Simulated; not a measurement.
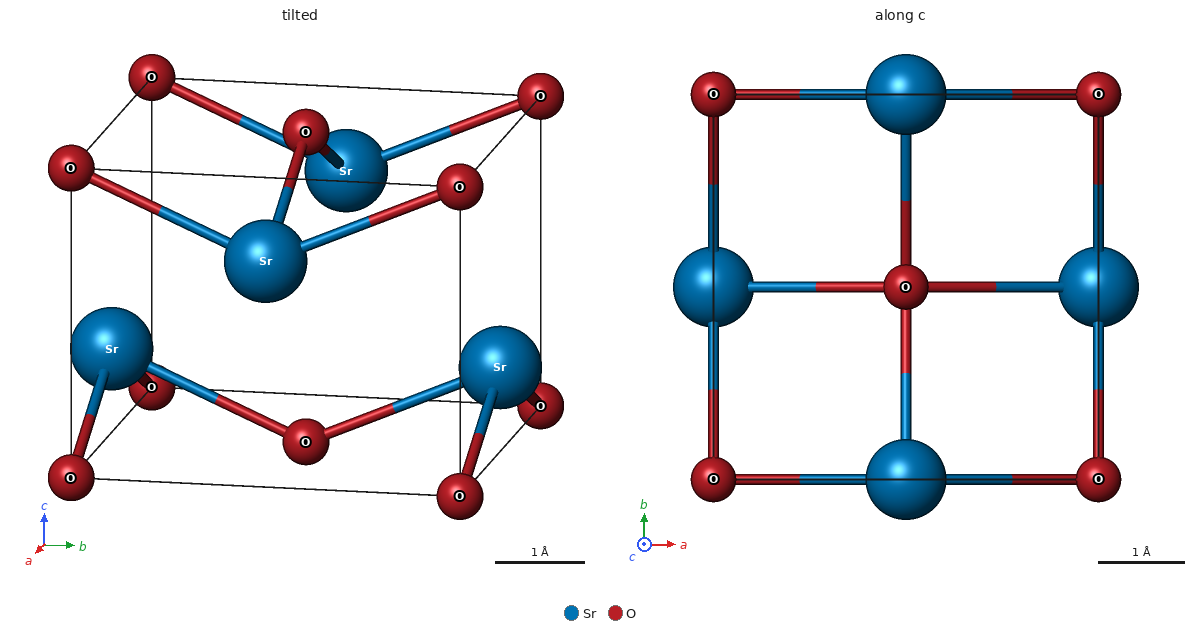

Structure drawing (ball-and-stick), viewed slightly off an axis and along the c axis. The frame is the conventional unit cell; atoms at its boundary are shown with their periodic copies.

SrO, space group P4/nmm (No. 129), a = 4.486 Å, b = 4.486 Å, c = 3.597 Å, α = 90.00°, β = 90.00°, γ = 90.00°. The starting point was a structure type filled with these elements by a generator (whether the compound takes this form wasn't checked). Earlier steps of the study, as a rule a relaxation of our own, may have changed the cell and positions, so they can lie some per cent off the listed ones. It was the input of a calculation with the program.

This one geometry was computed with an electronic-structure code (DFT, plane waves, PAW) at six levels of theory: LDA, PBE, HSE06, PBE with spin-orbit coupling, PBEsol and r2SCAN.

Q: Which level gives the highest pressure at this volume, and what does that say about its equilibrium volume?

A: Highest: PBE (0.0 GPa) and PBE with spin-orbit coupling (0.0 GPa), which points to the largest equilibrium volume. Lowest, with the smallest volume: LDA (-6.3 GPa). Levels within 0.5 GPa of each other can't be told apart.

Q: How does the band gap change with the level of theory?

A: LDA: a gap of 2.33 eV on the k-mesh; PBEsol: a gap of 2.41 eV on the k-mesh; PBE: a gap of 2.52 eV, indirect; PBE with spin-orbit coupling: a gap of 2.53 eV on the k-mesh; r2SCAN: a gap of 3.13 eV on the k-mesh; HSE06: a gap of 3.87 eV on the k-mesh.

Q: Collect the results in a table.

A:
| level | cutoff (eV) | k-mesh of the run's cell | gap (eV) | pressure (GPa) |
| --- | --- | --- | --- | --- |
| LDA | 420 | 8×8×10 | 2.33 | -6.3 |
| PBE | 420 | 8×8×10 | 2.52 | 0.0 |
| HSE06 | 420 | 4×4×6 | 3.87 | -2.0 |
| PBE with spin-orbit coupling | 420 | 8×8×10 | 2.53 | 0.0 |
| PBEsol | 420 | 8×8×10 | 2.41 | -3.4 |
| r2SCAN | 500 | 8×8×10 | 3.13 | -1.8 |

Gaps are taken on the k-mesh, the band path or extra points of each run.

Wall-clock times with 4 atoms in the input: LDA single point, 4.2 s; PBEsol single point, 4.4 s; r2SCAN single point, 13 s; HSE06 single point, 23 s; PBE single point, 27 s; PBE single point with spin-orbit coupling, 36 s. They ran on 2 threads of Arm Neoverse V1. Launch command: `dft run input.yaml --threads 2 --pin off --max-ram 2662MiB --backend cpu --events-out ev --progress --plain --runs-dir out`. Each time covers all that its run computed. The hosts were shared with other jobs. The program was a development build.
